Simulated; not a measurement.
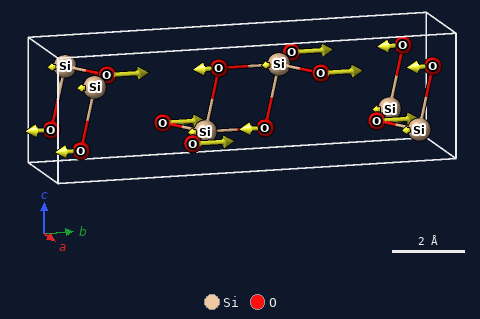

One vibrational mode of a crystal of SiO2 (a generated structure) at the zone centre. Displacements are drawn as yellow arrows; their common scale and sign are arbitrary. Style: ball-and-stick. Shown: the conventional cell (2 times the calculation's cell), slightly off an axis. Lengths and directions refer to the drawn axes.

These are results of DFT PBE+D3(BJ), scalar-relativistic, plane waves, PAW, not measurements. (plane-wave cutoff 420 eV; k-point mesh 8 × 8 × 6; occupations fixed; no spin polarisation)

Frequencies are those without the non-analytic (LO–TO) term.

Question: Give the symmetry, activity and frequency of this mode.

Answer: This is the B₂u mode at 585 cm⁻¹, optical level 9 of 15, counted from below, infrared-active by symmetry. All motion is along b; the kinetic energy is shared as O 92 %, Si 8 %. Its infrared intensity is 3.2 (D/Å)²/amu.

Cost: the PBE+D3(BJ) phonon run behind this needed 7.1 min of wall time on one thread of Intel Xeon Platinum 8259CL (Skylake/Cascade Lake), with a peak memory of 1.3 GiB. The host was shared, so the time is rough. The program was a development build.
